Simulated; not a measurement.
Input file:

```
crystal:
  lattice:
    - [2.7708393294, 0.0, 0.0]
    - [-1.3854196647, 2.399617249, 0.0]
    - [0.0, 0.0, 4.9179326563]
  atoms:
    - { symbol: Mo, position: [0.3333333333, 0.6666666667, 0.25] }
    - { symbol: Mo, position: [0.6666666667, 0.3333333333, 0.75] }
hamiltonian:
  xc: rpbe
  pseudopotentials:
    kind: paw
    paw:
      Mo: "pseudopotentials/Mo.paw"
basis:
  ecutwfc: 420
  fft_grid_basis: typed
kpoints:
  mp_grid: { grid: [15, 15, 7], shift: [0, 0, 0] }
magnetization:
  spin_polarized: false
scf:
  occupations: { method: fermi_dirac, width: 0.1 }
  lower_state_search: "off"
output:
  stress: true
  write_density: true
  write_potential: true
  elf: true
  volumetric_format: npy
```

Below, planes, directions and counts refer to the conventional cell (a = 2.77 Å, b = 2.77 Å, c = 4.92 Å, α = 90.00°, β = 90.00°, γ = 120.00°).

Space group P6₃/mmc; set up as Mo, hcp; a generated structure, not necessarily the stable one; a base cell at its own volume; computed without spin polarisation.

These are results of DFT, RPBE, plane waves (420 eV) with PAW, scalar-relativistic, not measurements.

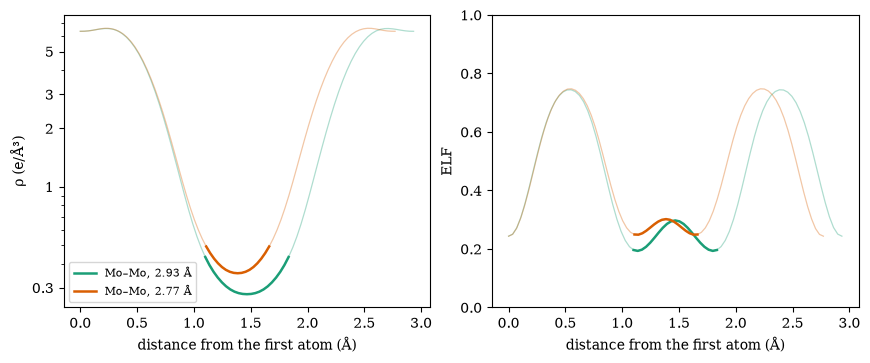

Mo. Valence charge density (pseudo) and ELF along straight lines between neighbouring atoms. Thin, pale parts lie inside the atomic spheres.

Core electrons are frozen (PAW), and the valence fields are smoothed inside the atomic spheres.

**What can be read from the curves?**

Mo–Mo (2.93 Å): the density is about 0.28 e/Å³ at the midpoint; the ELF is about 0.30 at the midpoint; no localised pair shows between them.
Mo–Mo (2.77 Å): the density is about 0.36 e/Å³ at the midpoint; the ELF is about 0.30 at the midpoint.

Time and hardware: the RPBE equation of state behind this (2 atoms in its input) took 2.3 s on 2 threads of Arm Neoverse V1. The host was shared, and the program was a development build.
